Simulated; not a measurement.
# Thickness series of a TaN/SiC/MgB2 junction, part 3 of 6

Wanted: T(E), the conductance and its decay constant for TaN/SiC/MgB2. The lower electrode is TaN rock salt(111), the upper one MgB2 AlB2(0001); the barrier is SiC wurtzite(0001) (whole bilayers). In the first transport cell, after relaxation, the nearest pair of electrode and barrier is Ta–C at 2.13 Å, along the normal, at the lower face and Mg–Si at 2.95 Å, at a slant, at the upper one. All share a net of side 3.108 Å, which strains the lower electrode by -0.6 %, the upper one by +1.2 % and the barrier by +0.6 %, against typed lattice constants near PBE's. The first steps treat the bulk electrodes alone.

PBE DFT, plane waves, PAW files (the session's first sound run).

So far: Starting point; The strained electrode, 6 atoms, electrode TaN rock salt(111); The strained electrode, 3 atoms, electrode MgB2 AlB2(0001); Relaxation.

### 4. Relaxation (continued)

Step by step:

```tsv
step	energy less that of the first step (eV)	largest force component (eV/Å)
1	0.0000	5.0605
2	-1.3984	1.3015
3	-1.8997	0.7244
4	-2.0532	0.2227
5	-2.0599	0.1153
6	-2.0613	0.0272
```

The run keeps the 6 symmetry operations that it works with, so distortions that break them were not tested.

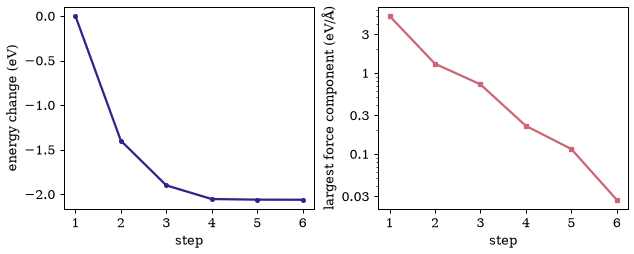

Energy and largest force along the relaxation.

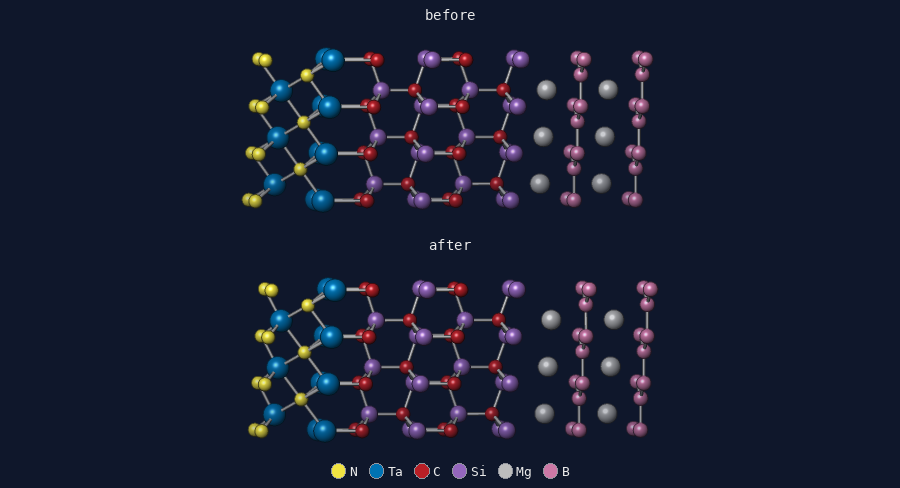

The structure before and after the relaxation, drawn at the same scale. Bonds to atoms that aren't drawn are left out.

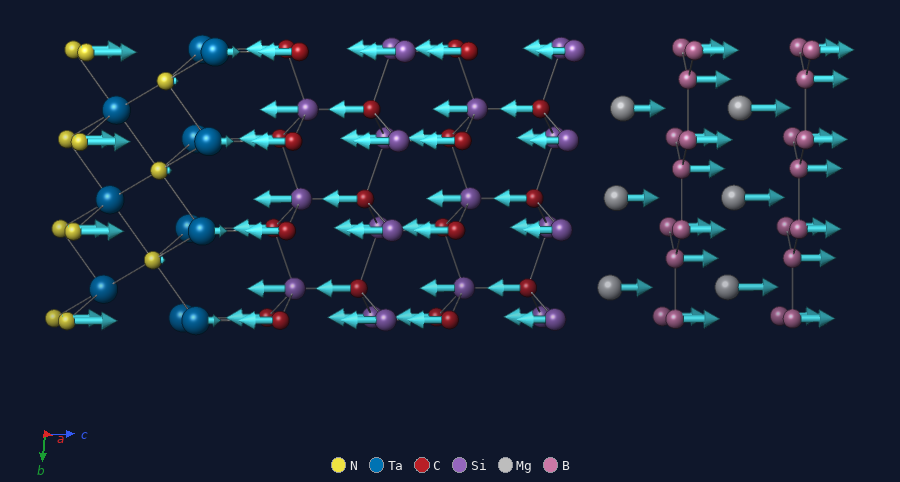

Displacements in the relaxation, exaggerated; the longest in the cell stands for 0.35 Å. Bonds to atoms that aren't drawn are left out. 1×3×1 cells are drawn. Some periodic images of atoms are drawn too.

The atoms that moved most (Å):

```tsv
atom	dx	dy	dz	length
N1	0.000	0.000	0.347	0.347
Mg16	0.000	0.000	0.327	0.327
Si6	0.000	0.000	-0.309	0.309
B15	0.000	0.000	0.296	0.296
Si8	0.000	0.000	-0.290	0.290
B14	0.000	0.000	0.287	0.287
B17	0.000	0.000	0.286	0.286
C7	0.000	0.000	-0.284	0.284
```

Numbers from this step:

```yaml
free_energy: -28653.1826 eV
fermi_energy: 4.830 eV
work_function_upper_face: 5.846 eV
work_function_lower_face: 5.641 eV
dipole_moment: -0.009482 e·Å
dipole_field: -0.005450 V/Å
```

The largest force component on a free atom ends at 0.027 eV/Å. The work functions of the outer faces are 5.64 and 5.85 eV.

### 5. The open system: T(E)

This step: PBE DFT, plane waves, PAW files; ballistic transmission by layer matching between semi-infinite leads.

System of this step: TaN/SiC/MgB2. The cell holds 45 atoms: 8 Ta, 7 N, 4 C, 4 Si, 8 Mg and 14 B. Cell: a = 3.108 Å, b = 3.108 Å, c = 69.318 Å, α = 90.0°, β = 90.0°, γ = 120.0°. Regions: left electrode, 15 atoms (8 Ta and 7 N); barrier, 8 atoms (4 C and 4 Si); right electrode, 22 atoms (8 Mg and 14 B). Vacuum lies along c.

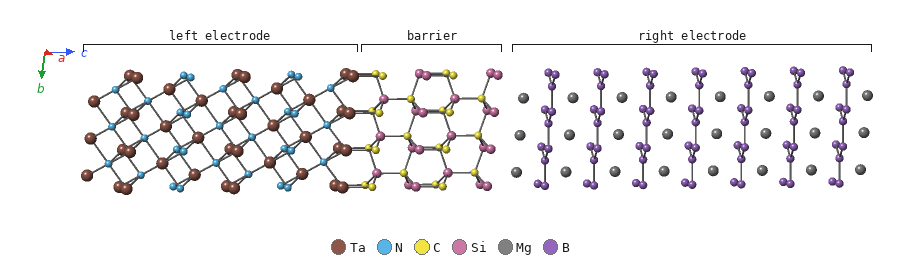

The cell of this step (tantalum brown, nitrogen blue, carbon yellow, silicon pink, magnesium grey, boron purple). Bonds to atoms that aren't drawn are left out. 1×3×1 cells are drawn. Some periodic images of atoms are drawn too.

The relaxed core is set between ideal electrode layers (this cell holds 8 atomic planes between the electrodes; where that differs from the relaxed slab, whole periods were copied in or cut out without a new relaxation), which the solver continues as semi-infinite leads. A wide energy window on a coarse mesh (12×12) shows where the Fermi level lies against the barrier's bands; the projected density of states shows how far the metals' states reach in.

Contents of input.yaml:

```yaml
crystal:
  lattice:
    - [3.108, 0.0, 0.0]
    - [-1.554, 2.691606955, 0.0]
    - [0.0, 0.0, 69.3181593303]
  atoms:
    - { symbol: Ta, position: [0.33333333, 0.66666667, 0.1009836393] }
    - { symbol: "N", position: [0.66666667, 0.33333333, 0.119484528] }
    - { symbol: Ta, position: [0.0, 0.0, 0.1379854167] }
    - { symbol: "N", position: [0.33333333, 0.66666667, 0.1564863054] }
    - { symbol: Ta, position: [0.66666667, 0.33333333, 0.174987194] }
    - { symbol: "N", position: [0.0, 0.0, 0.1934880827] }
    - { symbol: Ta, position: [0.33333333, 0.66666667, 0.2119889714] }
    - { symbol: "N", position: [0.66666667, 0.33333333, 0.2304898601] }
    - { symbol: Ta, position: [0.0, 0.0, 0.2489907488] }
    - { symbol: "N", position: [0.33333333, 0.66666667, 0.2674916374] }
    - { symbol: Ta, position: [0.66666667, 0.33333333, 0.2859925261] }
    - { symbol: "N", position: [0.0, 0.0, 0.3044934148] }
    - { symbol: Ta, position: [0.33333333, 0.66666667, 0.3229943035] }
    - { symbol: "N", position: [0.66666667, 0.33333333, 0.3414951922] }
    - { symbol: Ta, position: [0.0, 0.0, 0.3608994785] }
    - { symbol: C, position: [0.0, 0.0, 0.3916103117] }
    - { symbol: Si, position: [0.33333333, 0.66666667, 0.4000598594] }
    - { symbol: C, position: [0.33333333, 0.66666667, 0.4278760846] }
    - { symbol: Si, position: [0.0, 0.0, 0.4367461506] }
    - { symbol: C, position: [0.0, 0.0, 0.4643771517] }
    - { symbol: Si, position: [0.33333333, 0.66666667, 0.4733096063] }
    - { symbol: C, position: [0.33333333, 0.66666667, 0.5009435419] }
    - { symbol: Si, position: [0.0, 0.0, 0.5103720662] }
    - { symbol: Mg, position: [0.33333333, 0.66666667, 0.5440850898] }
    - { symbol: B, position: [0.66666667, 0.33333333, 0.5697620678] }
    - { symbol: B, position: [0.0, 0.0, 0.5697620678] }
    - { symbol: Mg, position: [0.33333333, 0.66666667, 0.5950893211] }
    - { symbol: B, position: [0.66666667, 0.33333333, 0.6204165744] }
    - { symbol: B, position: [0.0, 0.0, 0.6204165744] }
    - { symbol: Mg, position: [0.33333333, 0.66666667, 0.6457438277] }
    - { symbol: B, position: [0.66666667, 0.33333333, 0.671071081] }
    - { symbol: B, position: [0.0, 0.0, 0.671071081] }
    - { symbol: Mg, position: [0.33333333, 0.66666667, 0.6963983343] }
    - { symbol: B, position: [0.66666667, 0.33333333, 0.7217255876] }
    - { symbol: B, position: [0.0, 0.0, 0.7217255876] }
    - { symbol: Mg, position: [0.33333333, 0.66666667, 0.7470528409] }
    - { symbol: B, position: [0.66666667, 0.33333333, 0.7723800942] }
    - { symbol: B, position: [0.0, 0.0, 0.7723800942] }
    - { symbol: Mg, position: [0.33333333, 0.66666667, 0.7977073475] }
    - { symbol: B, position: [0.66666667, 0.33333333, 0.8230346008] }
    - { symbol: B, position: [0.0, 0.0, 0.8230346008] }
    - { symbol: Mg, position: [0.33333333, 0.66666667, 0.8483618541] }
    - { symbol: B, position: [0.66666667, 0.33333333, 0.8736891074] }
    - { symbol: B, position: [0.0, 0.0, 0.8736891074] }
    - { symbol: Mg, position: [0.33333333, 0.66666667, 0.8990163607] }
kpoints:
  mp_grid: { grid: [12, 12, 1] }
scf:
  occupations: { method: fermi_dirac, width: 0.1 }
  max_iter: 150
hamiltonian:
  xc: pbe
output:
  transmission:
    kmesh: [12, 12]
    e_range: [-4, 2]
    de: 0.1
    leads: [[6, 8], [33, 36]]
  dos: { projected: true, e_range: [-6, 5], de: 0.05 }
  write_potential: true
  write_density: true
  volumetric_format: npy
  elf: true
```

On the command line:

```sh
$ dft run input.yaml --threads 4 --pin off --max-ram 10240MiB --backend cpu --events-out ev --progress --plain --runs-dir out
```

Numbers of over 12 decimals in the logs are rounded to 6 here.

What it wrote:

```text
[...]
Crystal: 45 atoms, lattice volume = 579.882 Å³
Basis set: ecut = 420 eV, 11247 PW (Γ)
Bands: 192, of which v1, the nominal top of the filled ones, is band 147 counted from 1 (146 counted from 0)
Symmetry: 6 space group operations
[...]
k-points: 19 of 144 (time reversal used)
[...]
SCF iter   1: F=—  HF=-103281.616958 eV  |F-HF|=—  |Δ(HF+E_count)|=         —  Δρ=1.92e-2  dr2=1.34e3  ethr=1.77e-3  ⟨swp⟩=7.4  Hψ=17364  notcnv=0  defer=185
[...]
SCF iter  10: F=-103279.384208 eV  HF=-103279.384208 eV  |F-HF|=5.30e-9  |Δ(HF+E_count)|=   1.18e-8  Δρ=6.18e-7  dr2=7.78e-9  ethr=3.41e-11  ⟨swp⟩=16.6  Hψ=14294  notcnv=0
SCF 1 converged in 10 iterations: F = -103279.384208 eV  dr2 = 7.78e-9
[...]
transmission: 118 of 1159 steps passed
transmission: 232 of 1159 steps passed
[...]
transmission: 1159 of 1159 steps passed
WARN: The output density's exchange-correlation potential varies sharply where the density is thin. Do not read a vacuum level from v_tot or v_xc, or from such a field of the output density. On a cell that repeats whose density bears no net charge and no dipole along the vacuum's axis use v_es (v_loc + v_h of the components); under efield.dipole_correction with no amplitude use v_es + v_field, which holds any externa [...]
SCF converged after 10 iterations
Free energy (F): -103279.384208 eV
[...]
Internal energy: -103278.935977 eV  (E = F + TS)
E sigma→0 (E₀):  -103279.160092 eV
Entropy (-TS):   -0.448230 eV (-9.961 meV/atom)
Fermi energy:    10.259006 eV
[...]
--- Band table (eV; the first three rows and the last of 19) ---
  k-point 0: bands = [... 143 lower, 10.6194, 10.6194, 10.6801, 10.6801, 10.7526, 10.7526, 10.7955, 10.7955, ... 41 higher]
  k-point 1: bands = [... 143 lower, 10.3070, 10.3388, 10.3495, 10.3980, 10.4040, 10.4124, 10.4685, 10.5526, ... 41 higher]
  k-point 2: bands = [... 143 lower, 9.7781, 9.8450, 9.9245, 9.9909, 10.0295, 10.0329, 10.0972, 10.2757, ... 41 higher]
  k-point 18: bands = [... 143 lower, 9.8245, 10.0121, 10.0168, 10.0498, 10.3448, 10.4212, 10.6239, 10.7908, ... 41 higher]
--- Transmission ---
  basis      : 73 plane waves across, 61 finite elements along
  points     : 19, standing for a mesh of 12 x 12
  energies   : 61 from -4.000000 to 2.000000 eV about the Fermi level, 0.100000 eV apart; the leads are filled to 0.000000 eV, and channels, transmission and decay are at 0.000000 eV
  crystal 0  : Ta1N1, at the sites [6, 8], period 2.5649 Å, over 17.95 Å; its Hamiltonian steps by up to 13.1 meV
    offset         : up to 0.0000 Å between an atom of the period and one for which it stands
    channels       : 1.875000e0 a spin
    conductance    : none, the energies end too early or step too widely for 300 K: set another output.transmission.e_range or a lower de, or, where they end at an eighth of basis.ecutwfc, a higher one
    slowest decay  : 0.0292 /Å at (0.3333, 0.3333)
  crystal 1  : Mg1B2, at the sites [33, 36], period 3.5113 Å, over 24.58 Å; its Hamiltonian steps by up to 18.2 meV
[...]
channels       : 8.194444e-1 a spin
[...]
slowest decay  : 0.1366 /Å at (0.3333, 0.0833)
  junction   : crystal 0 to crystal 1, 17.13 to 47.97 Å
    transmission   : 3.155447e-2 a spin
[...]
```

Wall time 2.8 min (4 threads of Arm Neoverse V2, shared host); peak memory 3.9 GiB.

In the SCF lines HF is the Harris–Foulkes energy and dr2 the Hartree energy of the density residual, in eV; the loop may stop once dr2 is under the threshold and the program's other checks hold. Hψ counts applications of the Hamiltonian.

This run has no spin polarisation although its electron count is odd.

This step gave:

- free energy: -103279.3842 eV
- Fermi energy: 10.26 eV
- level to which the leads are filled: 0 eV from the Fermi level
- transmission at the Fermi level (a spin, zone mean): 0.03155
- channels of the lower lead: 1.875
- channels of the upper lead: 0.8194
- potential step in the lower lead: 13.1 meV
- potential step in the upper lead: 18.2 meV

One spin. The transmission, zone mean by energy, zero at the Fermi level:

```tsv
energy (eV)	transmission, zone mean
-4.0000	0.0137
-3.8000	0.0549
-3.5000	0.0461
-3.4000	0.0563
-3.3000	0.0131
-3.0000	0.164
-2.9000	0.167
-2.8000	0.134
-2.6000	0.147
-2.5000	0.141
-2.3000	0.0496
-2.1000	0.146
-2.0000	0.122
-1.8000	0.0775
-1.5000	0.0258
-1.3000	0.0262
-1.0000	0.0122
-0.8000	0.0145
-0.5000	0.0520
-0.3000	0.0442
0.0000	0.0316
0.2000	0.0289
0.5000	0.00236
0.7000	0.00117
1.0000	0.00104
1.2000	0.00113
1.5000	0.00189
1.7000	0.00280
2.0000	0.00443
```

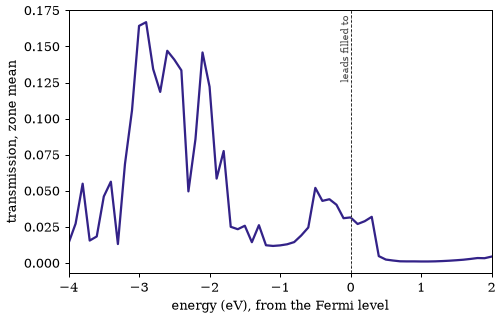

Transmission, zone mean, plotted against energy.

One spin. The open channels, zone mean by energy, zero at the Fermi level:

```tsv
energy (eV)	lower lead	upper lead
-4.000	0.333	0.757
-3.500	0.396	1.09
-3.000	0.646	0.903
-2.500	0.812	0.979
-2.000	1.03	1
-1.500	1.33	0.840
-1.000	1.54	0.944
-0.500	1.75	0.819
0.000	1.88	0.819
0.500	1.76	0.646
1.000	2.35	0.590
1.500	2.81	0.632
2.000	2.81	0.653
```

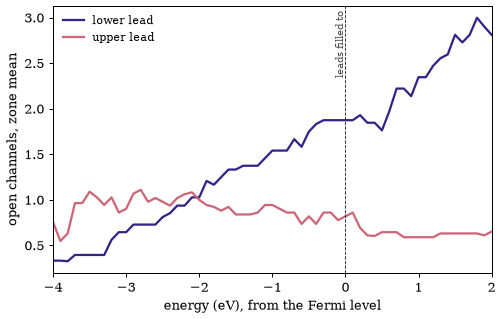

Open channels, zone mean, plotted against energy.

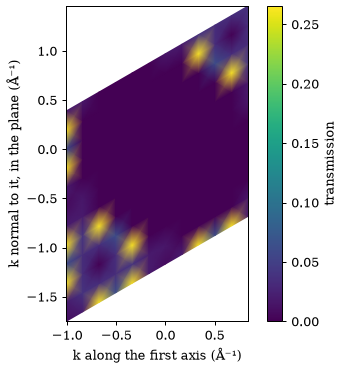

Transmission over k1 and k2. At 0.0000 eV from the Fermi level.

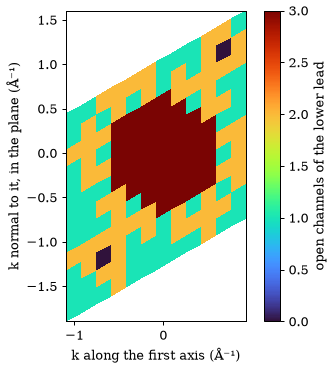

Open channels of the lower lead over k1 and k2. At 0.0000 eV from the Fermi level.

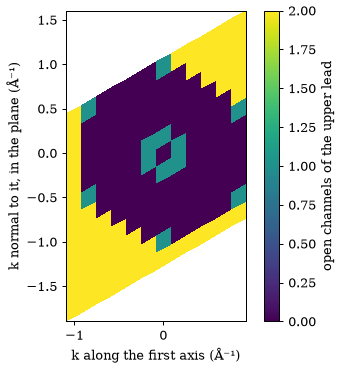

Open channels of the upper lead over k1 and k2. At 0.0000 eV from the Fermi level.

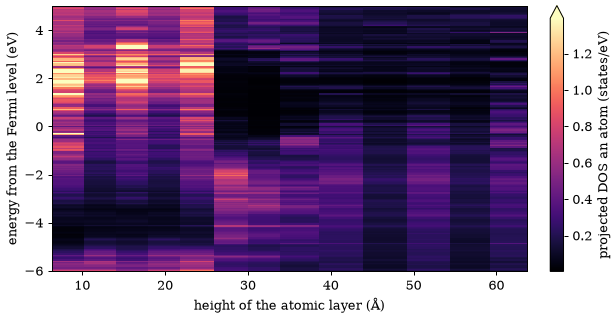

Projected DOS an atom over height of the atomic layer and energy from the Fermi level. Layers: Ta N Ta N Ta N Ta N Ta N Ta N Ta N Ta C Si C Si C Si C Si Mg B2 Mg B2 Mg B2 Mg B2 Mg B2 Mg B2 Mg B2 Mg; projections on atoms miss part of the total, and the computed bands can run out at the top of the range; a column is the mean of 3 neighbouring layers, the last of those left over.

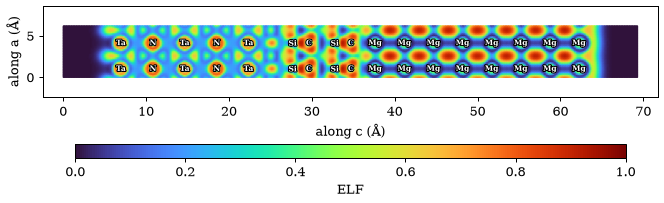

ELF in the ca plane at fractional y = 0.667, with atoms of Ta and N and Si and C and Mg within 0.2 Å of it. It is the smooth field of the valence electrons, not physical close to the nuclei.

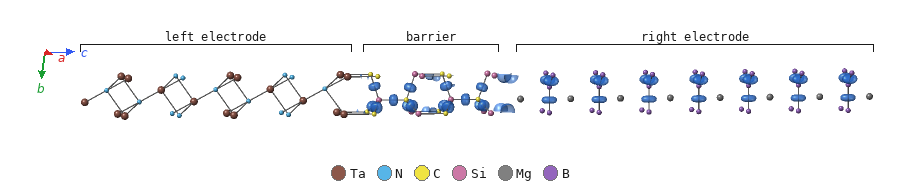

Surface of ELF = 0.85. Bonds to atoms that aren't drawn are left out.

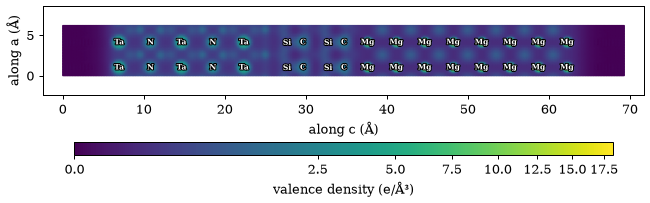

Valence density in the ca plane at fractional y = 0.667, with atoms of Ta and N and Si and C and Mg within 0.2 Å of it. It is the smooth field of the valence electrons, not physical close to the nuclei. The colour scale is stretched toward low values.

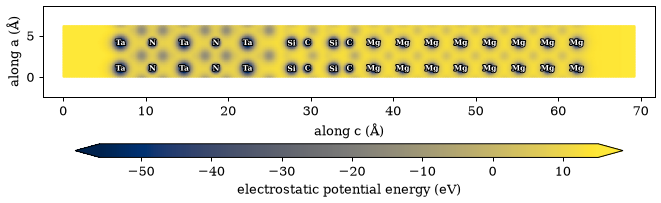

Electrostatic potential energy in the ca plane at fractional y = 0.667, with atoms of Ta and N and Si and C and Mg within 0.2 Å of it. With pseudopotentials it is smooth inside the atoms' cores, unlike the true potential.

At the Fermi level the transmission is 0.032, as a zone mean for one spin on this coarse mesh. At the Fermi level the layers of this cell's barrier hold from 0.0066 to 0.070 states an eV and atom. In the worse lead the potential repeats within 18 meV, which the program lets pass.

[end of part 3 of 6]

[Logs are printed without paths, hosts, clocks, repeated set-up lines and the standing remarks that a program may print on its own settings, such as how far it seeks lower states.]

[Hosts, paths, dates, database ids (printed as entryN), source tags and the programs' standing remarks are cut or masked in the printed files.]
